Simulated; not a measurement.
# Molecular dynamics, with input and output: WS2 (part 1 of 2)

WS2 (Fm-3m, 24 atoms in the cell), computed with DFT, r2SCAN, plane waves, PAW.

The structure was built on a prototype by a generator. The run did not end well. The geometry comes from this level: r2SCAN. It belongs to a series of runs on one base structure; here: nve at 1300 K.

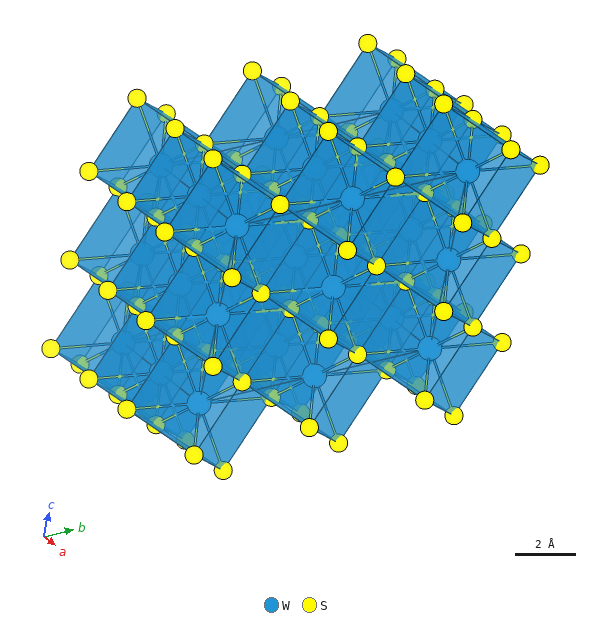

Figure 1. The input geometry (polyhedral view of the cell of the calculation, seen slightly off an axis; polyhedra are completed across the faces of the cell). An atom can appear more than once, as a periodic image.

Input:
```yaml
crystal:
  lattice:
    - [0.0, 5.8623190958, 5.8623190958]
    - [5.8623190958, 0.0, 5.8623190958]
    - [5.8623190958, 5.8623190958, 0.0]
  atoms:
    - { symbol: W, position: [0.0, 0.0, 0.0] }
    - { symbol: S, position: [0.125, 0.125, 0.125] }
    - { symbol: S, position: [0.375, 0.375, 0.375] }
    - { symbol: W, position: [0.0, 0.0, 0.5] }
    - { symbol: S, position: [0.125, 0.125, 0.625] }
    - { symbol: S, position: [0.375, 0.375, 0.875] }
    - { symbol: W, position: [0.0, 0.5, 0.0] }
    - { symbol: S, position: [0.125, 0.625, 0.125] }
    - { symbol: S, position: [0.375, 0.875, 0.375] }
    - { symbol: W, position: [0.0, 0.5, 0.5] }
    - { symbol: S, position: [0.125, 0.625, 0.625] }
    - { symbol: S, position: [0.375, 0.875, 0.875] }
    - { symbol: W, position: [0.5, 0.0, 0.0] }
    - { symbol: S, position: [0.625, 0.125, 0.125] }
    - { symbol: S, position: [0.875, 0.375, 0.375] }
    - { symbol: W, position: [0.5, 0.0, 0.5] }
    - { symbol: S, position: [0.625, 0.125, 0.625] }
    - { symbol: S, position: [0.875, 0.375, 0.875] }
    - { symbol: W, position: [0.5, 0.5, 0.0] }
    - { symbol: S, position: [0.625, 0.625, 0.125] }
    - { symbol: S, position: [0.875, 0.875, 0.375] }
    - { symbol: W, position: [0.5, 0.5, 0.5] }
    - { symbol: S, position: [0.625, 0.625, 0.625] }
    - { symbol: S, position: [0.875, 0.875, 0.875] }
kpoints:
  mp_grid: { grid: [2, 2, 2] }
hamiltonian:
  xc: r2scan
scf:
  occupations: { method: fermi_dirac, width: 0.112 }
md:
  ensemble: nve
  temperature: 1300
  timestep: 2.0
  n_steps: 40
  initial_velocities: maxwell_boltzmann
  seed: 7391
```

Run on 4 threads of Arm Neoverse V1, 112 GiB of memory available, shared host.

Run as:
```bash
dft run input.yaml --threads 4 --pin off --max-ram 3686MiB --backend cpu --events-out ev --progress --plain --runs-dir out
```

Log:
```
Warning: md: disabling space-group detection — thermal motion breaks the input geometry's symmetry, so no spatial operation reduces the k-mesh or symmetrises the density; time reversal is kept, so that k and −k are solved as one point where they differ and the mesh holds both, and exact exchange and, on two spinor components, a DFT+U term hold to it where the run has them: on two components no moment then forms, and a state that bears one, which a typed moment (crystal.atoms[].spin; refused beside efield: under a hybrid functional) reaches, can lie lower, under hf by electronvolts; crystal.symmetry.detect: false (a key that needs symmetry detection or time reversal refuses this as the deck is read) with time_reversal: false beside it drops time reversal too
band count auto-derived: 129 (N_el = 208.0; filled up to band 104; 128 by the electrons, moments and atoms)
Engine: dft, aarch64-unknown-linux-gnu
Pseudopotentials: kind: paw
Pseudopotential: W, paw, valence charge 14, recommended cutoff 500 eV (meta_gga), W.paw
Pseudopotential: S, paw, valence charge 6, recommended cutoff 500 eV (meta_gga), S.paw
Functional definition: r2SCAN
  parameter k0 = 0.174
  parameter k1 = 0.065
  parameter a1 = 4.9479
  exchange = r2scan_x(k0 = k0, k1 = k1, a1 = a1)
  correlation = r2scan_c
Crystal: 24 atoms, lattice volume = 402.938 Å³
Basis set: ecut = 500 eV, 10177 PW (Γ), exchange–correlation on 256×256×256 points (64 copies of the dense FFT grid, shifted against one another)
Bands: 129, of which v1, the nominal top of the filled ones, is band 104 counted from 1 (103 counted from 0)
Symmetry: 1 space group operations
k-points: 8
Non-local potential: W, projectors of the file, l = 0: 3, l = 1: 2, l = 2: 2, l = 3: 1
Non-local potential: S, projectors of the file, l = 0: 2, l = 1: 2, l = 2: 2
PAW form: soft (Blöchl's): semilocal exchange-correlation on the pseudo side does not see the compensation charge
PAW frozen core: W, regenerated for the run's functional (the file was generated under x = pbe(κ = 0.804, μ = 0.2195149727645171), c = pbe(β = 0.06672455060314922))
PAW frozen core: S, regenerated for the run's functional (the file was generated under x = pbe(κ = 0.804, μ = 0.2195149727645171), c = pbe(β = 0.06672455060314922))
PAW one-centre angular grid: W, 590 points (default); XC on 160 Gauss nodes
PAW one-centre angular grid: S, 302 points (default); XC on 160 Gauss nodes
Initial density: superposition of atomic densities (neutral atoms: chi_scale 0, normalization atom), corrected by the library's trained network
Initial wavefunctions: pseudopotential atomic-orbital guess
Functional: x = r2scan, c = r2scan; τ floored in thin density (d = 2e-4 eV/Å³)
SCF iter   1: F=—  HF=-97671.678443 eV  |F-HF|=—  |Δ(HF+E_count)|=         —  Δρ=1.20e-2  dr2=7.47e-1  dr2_τ=4.97e-1  ethr=1.77e-3  ⟨swp⟩=6.1  Hψ=4137  notcnv=0
preconditioner: auto → LDOS  [metal: Δε(μ)=0.266 eV  Ē_g=8.334 eV  σ=0.112 eV  W_gap=0.48  n_scr=112 (ndim 8)  ℏωp=22.2 eV  f_vac=0.022  D(μ)=33.25/eV (n_scr^D=386)  β→1.0]
SCF iter   2: F=—  HF=-97672.114705 eV  |F-HF|=—  |Δ(HF+E_count)|=   4.36e-1  Δρ=5.26e-3  dr2=9.33e-2  dr2_τ=5.04e-2  ethr=3.59e-4  ⟨swp⟩=2.0  Hψ=1941  notcnv=0  defer=7
SCF iter   3: F=—  HF=-97672.126996 eV  |F-HF|=—  |Δ(HF+E_count)|=   1.23e-2  Δρ=1.43e-3  dr2=9.15e-3  dr2_τ=4.52e-4  ethr=4.49e-5  ⟨swp⟩=2.0  Hψ=1619  notcnv=0  defer=7
SCF iter   4: F=—  HF=-97672.129743 eV  |F-HF|=—  |Δ(HF+E_count)|=   2.75e-3  Δρ=4.87e-4  dr2=1.48e-3  dr2_τ=1.44e-5  ethr=4.40e-6  ⟨swp⟩=2.9  Hψ=1900  notcnv=0  defer=7
SCF iter   5: F=—  HF=-97672.129747 eV  |F-HF|=—  |Δ(HF+E_count)|=   3.48e-6  Δρ=1.04e-4  dr2=6.42e-5  dr2_τ=4.20e-6  ethr=7.12e-7  ⟨swp⟩=2.0  Hψ=1410  notcnv=0  defer=7
SCF iter   6: F=—  HF=-97672.129727 eV  |F-HF|=—  |Δ(HF+E_count)|=   1.98e-5  Δρ=3.51e-5  dr2=8.91e-6  dr2_τ=2.80e-7  ethr=3.09e-8  ⟨swp⟩=2.5  Hψ=1663  notcnv=0  defer=7
SCF iter   7: F=—  HF=-97672.128908 eV  |F-HF|=—  |Δ(HF+E_count)|=   8.19e-4  Δρ=1.29e-5  dr2=6.51e-7  dr2_τ=4.60e-8  ethr=4.28e-9  ⟨swp⟩=2.0  Hψ=1414  notcnv=0  defer=7
SCF iter   8: F=-97672.128908 eV  HF=-97672.128908 eV  |F-HF|=1.86e-8  |Δ(HF+E_count)|=   1.18e-7  Δρ=2.27e-6  dr2=1.04e-8  dr2_τ=1.17e-9  ethr=1.15e-11  ⟨swp⟩=4.0  Hψ=4422  notcnv=0
SCF 1 converged in 8 iterations: F = -97672.128908 eV  dr2 = 1.04e-8
  greatest PAW one-centre occupation: 0.999 electrons in one spin orbital (limit 2), on the W atom at site 0 (counted from 0), in its partial waves of l = 0
md step     0: t =     0.00 fs  T =  1300.0 K  F+E_penalty+E_count = -97672.12890778 eV  E_kin = 3.864874 eV  conserved = -97668.26403382 eV  (8 SCF iters)
Initial density: handed on by an earlier stage of this run
Initial wavefunctions: those handed on with the density
iter 1 solved again at ethr=3.32e-5 eV; its pass at ethr=3.10e-3 eV (dr2=6.90e-2 eV) is discarded
SCF iter   1: F=—  HF=-97672.087557 eV  |F-HF|=—  |Δ(HF+E_count)|=         —  Δρ=2.94e-3  dr2=7.25e-2  dr2_τ=6.62e-2  ethr=3.32e-5  ⟨swp⟩=2.5  Hψ=5092  notcnv=0  defer=5
preconditioner: auto → LDOS  [metal: Δε(μ)=0.003 eV  Ē_g=8.361 eV  σ=0.112 eV  W_gap=0.01  n_scr=112 (ndim 8)  ℏωp=22.2 eV  f_vac=0.014  D(μ)=35.45/eV (n_scr^D=410)  β→1.0]
SCF iter   2: F=—  HF=-97672.113015 eV  |F-HF|=—  |Δ(HF+E_count)|=   2.55e-2  Δρ=9.54e-4  dr2=6.64e-3  dr2_τ=1.74e-3  ethr=3.32e-5  ⟨swp⟩=2.1  Hψ=1563  notcnv=0
SCF iter   3: F=—  HF=-97672.112519 eV  |F-HF|=—  |Δ(HF+E_count)|=   4.96e-4  Δρ=4.64e-4  dr2=1.98e-3  dr2_τ=8.46e-5  ethr=3.19e-6  ⟨swp⟩=2.0  Hψ=1809  notcnv=0
SCF iter   4: F=—  HF=-97672.112293 eV  |F-HF|=—  |Δ(HF+E_count)|=   2.26e-4  Δρ=2.17e-4  dr2=5.40e-4  dr2_τ=2.89e-6  ethr=9.54e-7  ⟨swp⟩=2.1  Hψ=1477  notcnv=0
SCF iter   5: F=—  HF=-97672.112273 eV  |F-HF|=—  |Δ(HF+E_count)|=   1.99e-5  Δρ=7.64e-5  dr2=7.43e-5  dr2_τ=2.91e-7  ethr=2.59e-7  ⟨swp⟩=1.0  Hψ=1032  notcnv=0
SCF iter   6: F=—  HF=-97672.112275 eV  |F-HF|=—  |Δ(HF+E_count)|=   1.66e-6  Δρ=2.32e-5  dr2=5.29e-6  dr2_τ=1.22e-7  ethr=3.57e-8  ⟨swp⟩=1.5  Hψ=1102  notcnv=0
SCF iter   7: F=—  HF=-97672.111480 eV  |F-HF|=—  |Δ(HF+E_count)|=   7.95e-4  Δρ=6.17e-6  dr2=3.67e-7  dr2_τ=6.77e-9  ethr=2.54e-9  ⟨swp⟩=2.0  Hψ=1497  notcnv=0
SCF iter   8: F=—  HF=-97672.111480 eV  |F-HF|=—  |Δ(HF+E_count)|=   2.01e-8  Δρ=2.21e-6  dr2=3.98e-8  dr2_τ=9.96e-10  ethr=1.77e-10  ⟨swp⟩=2.2  Hψ=1601  notcnv=0
SCF iter   9: F=-97672.111480 eV  HF=-97672.111480 eV  |F-HF|=4.07e-9  |Δ(HF+E_count)|=   9.34e-9  Δρ=7.25e-7  dr2=5.56e-9  dr2_τ=1.53e-10  ethr=1.15e-11  ⟨swp⟩=4.0  Hψ=3362  notcnv=0
SCF 2 converged in 9 iterations: F = -97672.111480 eV  dr2 = 5.56e-9
  greatest PAW one-centre occupation: 0.999 electrons in one spin orbital (limit 2), on the W atom at site 15 (counted from 0), in its partial waves of l = 0
md step     1: t =     2.00 fs  T =  1294.2 K  F+E_penalty+E_count = -97672.11148019 eV  E_kin = 3.847511 eV  conserved = -97668.26396911 eV  (9 SCF iters)
[... from here on the SCF iterations and repeated set-up lines of each step are left out, up to the last step ...]
SCF 3 converged in 9 iterations: F = -97672.059581 eV  dr2 = 3.43e-9
md step     2: t =     4.00 fs  T =  1276.7 K  F+E_penalty+E_count = -97672.05958065 eV  E_kin = 3.795517 eV  conserved = -97668.26406323 eV  (9 SCF iters)
SCF 4 converged in 8 iterations: F = -97671.972842 eV  dr2 = 1.74e-8
md step     3: t =     6.00 fs  T =  1247.4 K  F+E_penalty+E_count = -97671.97284219 eV  E_kin = 3.708638 eV  conserved = -97668.26420431 eV  (8 SCF iters)
SCF 5 converged in 8 iterations: F = -97671.850743 eV  dr2 = 9.62e-9
md step     4: t =     8.00 fs  T =  1206.4 K  F+E_penalty+E_count = -97671.85074292 eV  E_kin = 3.586476 eV  conserved = -97668.26426738 eV  (8 SCF iters)
SCF 6 converged in 6 iterations: F = -97671.694076 eV  dr2 = 5.96e-9
md step     5: t =    10.00 fs  T =  1153.7 K  F+E_penalty+E_count = -97671.69407605 eV  E_kin = 3.429906 eV  conserved = -97668.26417028 eV  (6 SCF iters)
SCF 7 converged in 4 iterations: F = -97671.505998 eV  dr2 = 1.34e-8
md step     6: t =    12.00 fs  T =  1090.5 K  F+E_penalty+E_count = -97671.50599750 eV  E_kin = 3.242116 eV  conserved = -97668.26388107 eV  (4 SCF iters)
SCF 8 converged in 4 iterations: F = -97671.292400 eV  dr2 = 5.18e-9
md step     7: t =    14.00 fs  T =  1018.8 K  F+E_penalty+E_count = -97671.29239992 eV  E_kin = 3.028987 eV  conserved = -97668.26341303 eV  (4 SCF iters)
SCF 9 converged in 4 iterations: F = -97671.061682 eV  dr2 = 3.88e-9
md step     8: t =    16.00 fs  T =   941.4 K  F+E_penalty+E_count = -97671.06168201 eV  E_kin = 2.798871 eV  conserved = -97668.26281065 eV  (4 SCF iters)
SCF 10 converged in 3 iterations: F = -97670.824109 eV  dr2 = 1.08e-8
md step     9: t =    18.00 fs  T =   861.8 K  F+E_penalty+E_count = -97670.82410919 eV  E_kin = 2.561975 eV  conserved = -97668.26213421 eV  (3 SCF iters)
SCF 11 converged in 8 iterations: F = -97670.590946 eV  dr2 = 6.36e-9
md step    10: t =    20.00 fs  T =   783.6 K  F+E_penalty+E_count = -97670.59094579 eV  E_kin = 2.329500 eV  conserved = -97668.26144616 eV  (8 SCF iters)
SCF 12 converged in 4 iterations: F = -97670.373502 eV  dr2 = 7.99e-9
md step    11: t =    22.00 fs  T =   710.6 K  F+E_penalty+E_count = -97670.37350193 eV  E_kin = 2.112693 eV  conserved = -97668.26080922 eV  (4 SCF iters)
SCF 13 converged in 5 iterations: F = -97670.182201 eV  dr2 = 8.29e-9
md step    12: t =    24.00 fs  T =   646.5 K  F+E_penalty+E_count = -97670.18220114 eV  E_kin = 1.921922 eV  conserved = -97668.26027938 eV  (5 SCF iters)
SCF 14 converged in 3 iterations: F = -97670.025763 eV  dr2 = 1.23e-8
md step    13: t =    26.00 fs  T =   594.0 K  F+E_penalty+E_count = -97670.02576271 eV  E_kin = 1.765865 eV  conserved = -97668.25989724 eV  (3 SCF iters)
SCF 15 converged in 3 iterations: F = -97669.910568 eV  dr2 = 1.45e-8
md step    14: t =    28.00 fs  T =   555.3 K  F+E_penalty+E_count = -97669.91056785 eV  E_kin = 1.650880 eV  conserved = -97668.25968810 eV  (3 SCF iters)
SCF 16 converged in 3 iterations: F = -97669.840265 eV  dr2 = 1.65e-8
md step    15: t =    30.00 fs  T =   531.7 K  F+E_penalty+E_count = -97669.84026468 eV  E_kin = 1.580603 eV  conserved = -97668.25966169 eV  (3 SCF iters)
SCF 17 converged in 3 iterations: F = -97669.815638 eV  dr2 = 1.81e-8
md step    16: t =    32.00 fs  T =   523.3 K  F+E_penalty+E_count = -97669.81563763 eV  E_kin = 1.555829 eV  conserved = -97668.25980880 eV  (3 SCF iters)
SCF 18 converged in 3 iterations: F = -97669.834748 eV  dr2 = 2.26e-8
md step    17: t =    34.00 fs  T =   529.7 K  F+E_penalty+E_count = -97669.83474821 eV  E_kin = 1.574644 eV  conserved = -97668.26010421 eV  (3 SCF iters)
SCF 19 converged in 3 iterations: F = -97669.893321 eV  dr2 = 1.16e-8
md step    18: t =    36.00 fs  T =   549.2 K  F+E_penalty+E_count = -97669.89332122 eV  E_kin = 1.632811 eV  conserved = -97668.26051065 eV  (3 SCF iters)
SCF 20 converged in 3 iterations: F = -97669.985324 eV  dr2 = 9.29e-9
md step    19: t =    38.00 fs  T =   580.0 K  F+E_penalty+E_count = -97669.98532410 eV  E_kin = 1.724340 eV  conserved = -97668.26098398 eV  (3 SCF iters)
SCF 21 converged in 8 iterations: F = -97670.103660 eV  dr2 = 3.24e-9
md step    20: t =    40.00 fs  T =   619.6 K  F+E_penalty+E_count = -97670.10365979 eV  E_kin = 1.842181 eV  conserved = -97668.26147829 eV  (8 SCF iters)
SCF 22 converged in 4 iterations: F = -97670.240881 eV  dr2 = 1.11e-8
md step    21: t =    42.00 fs  T =   665.6 K  F+E_penalty+E_count = -97670.24088101 eV  E_kin = 1.978927 eV  conserved = -97668.26195399 eV  (4 SCF iters)
SCF 23 converged in 3 iterations: F = -97670.389836 eV  dr2 = 2.37e-8
md step    22: t =    44.00 fs  T =   715.6 K  F+E_penalty+E_count = -97670.38983571 eV  E_kin = 2.127456 eV  conserved = -97668.26237988 eV  (3 SCF iters)
SCF 24 converged in 4 iterations: F = -97670.544171 eV  dr2 = 2.29e-9
md step    23: t =    46.00 fs  T =   767.4 K  F+E_penalty+E_count = -97670.54417068 eV  E_kin = 2.281437 eV  conserved = -97668.26273387 eV  (4 SCF iters)
SCF 25 converged in 3 iterations: F = -97670.698641 eV  dr2 = 2.17e-8
md step    24: t =    48.00 fs  T =   819.3 K  F+E_penalty+E_count = -97670.69864124 eV  E_kin = 2.435633 eV  conserved = -97668.26300871 eV  (3 SCF iters)
SCF 26 converged in 4 iterations: F = -97670.849213 eV  dr2 = 1.59e-9
md step    25: t =    50.00 fs  T =   869.8 K  F+E_penalty+E_count = -97670.84921336 eV  E_kin = 2.586001 eV  conserved = -97668.26321224 eV  (4 SCF iters)
SCF 27 converged in 3 iterations: F = -97670.992977 eV  dr2 = 7.32e-9
md step    26: t =    52.00 fs  T =   918.1 K  F+E_penalty+E_count = -97670.99297656 eV  E_kin = 2.729617 eV  conserved = -97668.26335973 eV  (3 SCF iters)
SCF 28 converged in 4 iterations: F = -97671.127913 eV  dr2 = 9.60e-9
md step    27: t =    54.00 fs  T =   963.5 K  F+E_penalty+E_count = -97671.12791257 eV  E_kin = 2.864442 eV  conserved = -97668.26347015 eV  (4 SCF iters)
SCF 29 converged in 4 iterations: F = -97671.252587 eV  dr2 = 1.69e-8
md step    28: t =    56.00 fs  T =  1005.4 K  F+E_penalty+E_count = -97671.25258699 eV  E_kin = 2.989023 eV  conserved = -97668.26356431 eV  (4 SCF iters)
SCF 30 converged in 5 iterations: F = -97671.365834 eV  dr2 = 5.30e-9
md step    29: t =    58.00 fs  T =  1043.5 K  F+E_penalty+E_count = -97671.36583357 eV  E_kin = 3.102174 eV  conserved = -97668.26365955 eV  (5 SCF iters)
iter 1 solved again at ethr=7.31e-6 eV; its pass at ethr=3.10e-3 eV (dr2=1.52e-2 eV) is discarded
SCF iter   1: F=—  HF=-97671.450260 eV  |F-HF|=—  |Δ(HF+E_count)|=         —  Δρ=2.00e-3  dr2=1.47e-2  dr2_τ=4.10e-2  ethr=7.31e-6  ⟨swp⟩=1.1  Hψ=3750  notcnv=0
preconditioner: auto → Kerker (q_TF=auto, 2.444 Å⁻¹)  [metal: Δε(μ)=0.024 eV  Ē_g=8.376 eV  σ=0.112 eV  W_gap=0.05  n_scr=112 (ndim 8)  ℏωp=22.2 eV  f_vac=0.009  D(μ)=16.21/eV (n_scr^D=136)]
SCF iter   2: F=—  HF=-97671.466879 eV  |F-HF|=—  |Δ(HF+E_count)|=   1.66e-2  Δρ=1.21e-3  dr2=5.48e-3  dr2_τ=3.65e-4  ethr=7.06e-6  ⟨swp⟩=2.0  Hψ=1603  notcnv=0
SCF iter   3: F=—  HF=-97671.467257 eV  |F-HF|=—  |Δ(HF+E_count)|=   3.78e-4  Δρ=7.27e-4  dr2=3.93e-3  dr2_τ=2.95e-4  ethr=2.63e-6  ⟨swp⟩=2.9  Hψ=1499  notcnv=0
SCF iter   4: F=—  HF=-97671.467264 eV  |F-HF|=—  |Δ(HF+E_count)|=   6.96e-6  Δρ=2.08e-4  dr2=4.38e-4  dr2_τ=3.34e-5  ethr=1.89e-6  ⟨swp⟩=2.5  Hψ=1278  notcnv=0
SCF iter   5: F=—  HF=-97671.467270 eV  |F-HF|=—  |Δ(HF+E_count)|=   5.22e-6  Δρ=1.21e-4  dr2=1.35e-4  dr2_τ=1.05e-5  ethr=2.10e-7  ⟨swp⟩=2.1  Hψ=1130  notcnv=0
SCF iter   6: F=—  HF=-97671.467286 eV  |F-HF|=—  |Δ(HF+E_count)|=   1.68e-5  Δρ=4.91e-5  dr2=1.27e-5  dr2_τ=7.15e-7  ethr=6.48e-8  ⟨swp⟩=1.0  Hψ=1032  notcnv=0
SCF iter   7: F=—  HF=-97671.466493 eV  |F-HF|=—  |Δ(HF+E_count)|=   7.93e-4  Δρ=4.48e-5  dr2=2.44e-5  dr2_τ=1.80e-6  ethr=6.09e-9  ⟨swp⟩=2.0  Hψ=1585  notcnv=0
SCF iter   8: F=—  HF=-97671.466492 eV  |F-HF|=—  |Δ(HF+E_count)|=   8.65e-7  Δρ=9.52e-6  dr2=7.92e-7  dr2_τ=7.07e-8  ethr=6.09e-9  ⟨swp⟩=2.0  Hψ=1098  notcnv=0
SCF iter   9: F=—  HF=-97671.466492 eV  |F-HF|=—  |Δ(HF+E_count)|=   4.41e-8  Δρ=6.19e-6  dr2=4.09e-7  dr2_τ=3.38e-8  ethr=3.81e-10  ⟨swp⟩=2.0  Hψ=1469  notcnv=0
SCF iter  10: F=—  HF=-97671.466492 eV  |F-HF|=—  |Δ(HF+E_count)|=   4.47e-9  Δρ=4.47e-6  dr2=2.64e-7  dr2_τ=2.02e-8  ethr=1.96e-10  ⟨swp⟩=2.4  Hψ=1328  notcnv=0
SCF iter  11: F=-97671.466492 eV  HF=-97671.466492 eV  |F-HF|=1.06e-8  |Δ(HF+E_count)|=   1.13e-8  Δρ=1.33e-6  dr2=1.96e-8  dr2_τ=1.41e-9  ethr=1.15e-11  ⟨swp⟩=3.0  Hψ=3486  notcnv=0
SCF 31 converged in 11 iterations: F = -97671.466492 eV  dr2 = 1.96e-8
md step    30: t =    60.00 fs  T =  1077.3 K  F+E_penalty+E_count = -97671.46649237 eV  E_kin = 3.202727 eV  conserved = -97668.26376508 eV  (11 SCF iters)
```

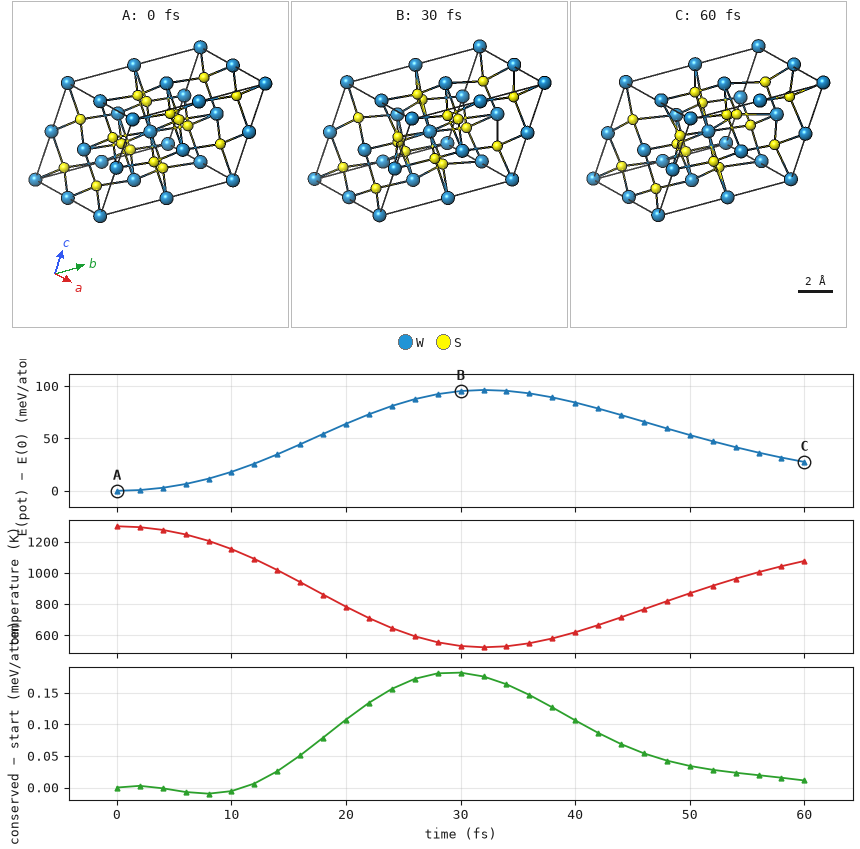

Figure 2. Frames of the molecular dynamics (ball-and-stick, reduced simulation cell, seen slightly off an axis) above the curves, on which the letters mark them. The trajectory kept here has 31 frames over 60 fs. The temperature starts at 1300 K, ranges from 523 to 1300 K and averages 761 K over the second half. The potential energy ends 27.6 meV/atom above its first value. The conserved quantity stays within 0.19 meV/atom. With the common drift removed, the root-mean-square displacement is 0.29 Å, and S17 has moved furthest (0.67 Å).

```
Step cancelled. What follows is not a result of the run: it is the report of the last solve that finished, which converged after 11 SCF iterations.
Free energy (F): -97671.466492 eV
Harris-Foulkes:  -97671.466492 eV  (|F-HF|=1.06e-8)
Internal energy: -97670.788758 eV  (E = F + TS)
E sigma→0 (E₀):  -97671.127625 eV
Entropy (-TS):   -0.677734 eV (-28.239 meV/atom)
Fermi energy:    12.911512 eV
```

Timing: the r2SCAN dynamics run behind this (24 atoms in its input) was stopped at its time limit after 7.6 min of wall time on 4 threads of Arm Neoverse V1. The machine was shared with other jobs. The program was a development build.
